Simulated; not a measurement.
Co (Im-3m, No. 229): the input geometry of an electronic-structure calculation (not necessarily at equilibrium); the starting structure was generated, so it need not be a known form of this composition.

Space group Im-3m (No. 229). a = 2.809 Å, b = 2.809 Å, c = 2.809 Å, α = 90.00°, β = 90.00°, γ = 90.00°
```csv
atom,site,symmetry,x,y,z
Co,2a,m-3m,0.0000,0.0000,0.0000
```

Q: What will a map of the projected electrostatic potential along [111] show? Computed as the sum of neutral-atom potentials (tabulated electron scattering factors, B = 0.8 Å²) projected along the beam and smoothed by 0.25 Å; brighter is more positive. The display is stretched by a gamma of 0.7; percentages refer to the linear signal.

A: The columns repeat on a hexagonal net with a repeat of 2.29 Å (plane group p6mm). All columns are alike (Co). The shortest distance between visible columns is 2.29 Å in projection. Along the beam the structure repeats every 2.43 Å (by the cell; the image doesn't show it).

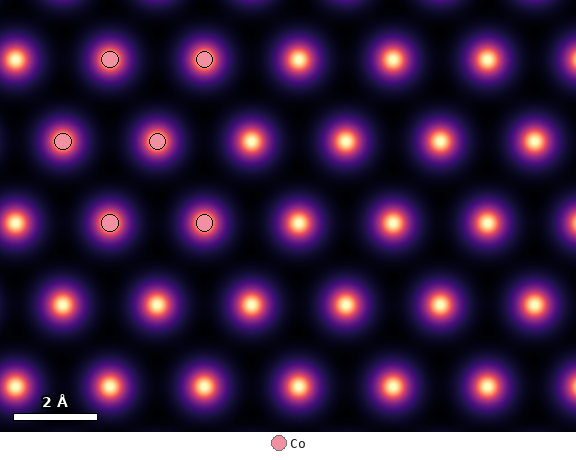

The simulated image, with the columns of the model marked in one corner.

Cost: the PBE single point behind this took 16 s on 2 threads (processor not recorded). The program was a development build.
